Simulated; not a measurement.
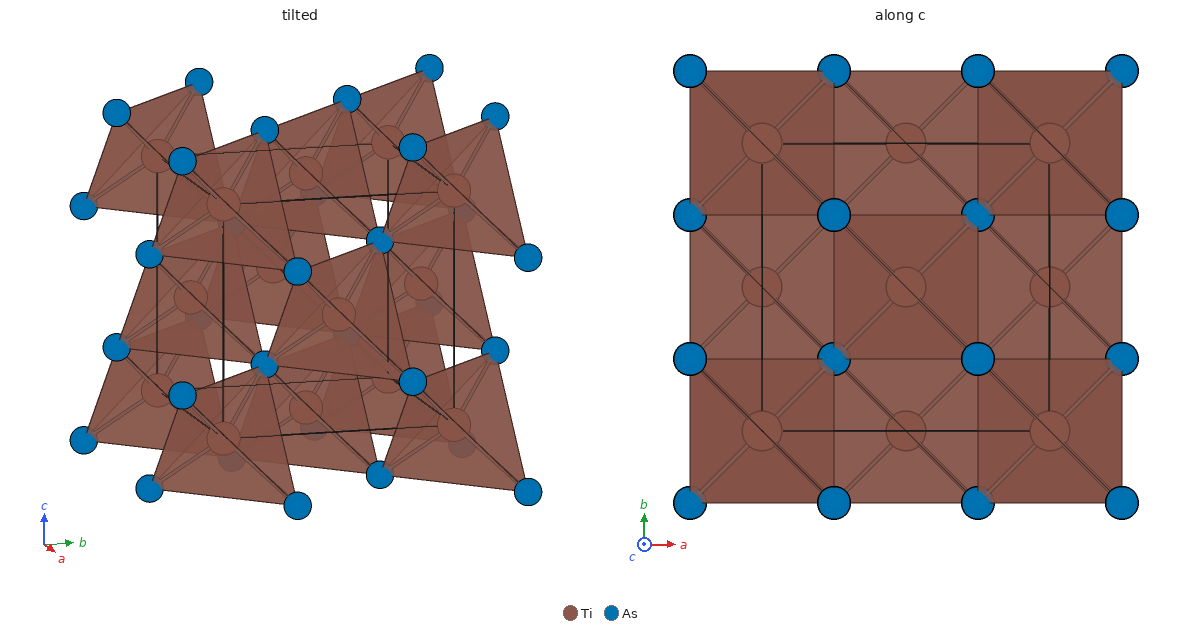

Crystal structure, polyhedral style, seen slightly off an axis and along the c axis. The lines enclose the conventional unit cell; boundary atoms appear with their images. Some neighbours outside the box are added.

TiAs, zinc blende (sphalerite type), space group F-43m (No. 216), a = 5.762 Å, b = 5.762 Å, c = 5.762 Å, α = 90.00°, β = 90.00°, γ = 90.00°. It goes back to a structure type filled with these elements by a generator (whether the compound takes this form wasn't checked). Earlier steps of the study, as a rule a relaxation of our own, may have changed the cell and positions, so they can lie some per cent off the listed ones. It went into a calculation with the program.

This one geometry was computed with an electronic-structure code (DFT, plane waves, PAW) at five levels of theory: PBEsol, PBE, LDA, r2SCAN and PBE with spin-orbit coupling.

> Which level gives the highest pressure at this volume, and what does that say about its equilibrium volume?

Highest: PBE (0.0 GPa) and PBE with spin-orbit coupling (0.0 GPa), which points to the largest equilibrium volume. Lowest, with the smallest volume: LDA (-5.1 GPa). Levels within 0.5 GPa of each other can't be told apart.

> How does the band gap change with the level of theory?

All levels give a metal.

> Collect the results in a table.

| level | cutoff (eV) | k-mesh of the run's cell | gap (eV) | pressure (GPa) |
| --- | --- | --- | --- | --- |
| PBEsol | 420 | 12×12×12 | metal | -2.9 |
| PBE | 420 | 12×12×12 | metal | 0.0 |
| LDA | 420 | 12×12×12 | metal | -5.1 |
| r2SCAN | 500 | 12×12×12 | metal | -1.1 |
| PBE with spin-orbit coupling | 420 | 12×12×12 | metal | 0.0 |

Gaps are taken on the k-mesh, the band path or extra points of each run.

Wall times with 2 atoms in the input: PBE single point, 2.8 s; LDA single point, 3.5 s; PBEsol single point, 3.9 s; r2SCAN single point, 9.9 s; PBE single point with spin-orbit coupling, 22 s. They ran on 2 threads of Arm Neoverse V2. Launch command: `dft run input.yaml --threads 2 --pin off --max-ram 2662MiB --backend cpu --events-out ev --progress --plain --runs-dir out`. The times give a sense of scale, and aren't a controlled comparison. The hosts were shared, and the program was a development build.
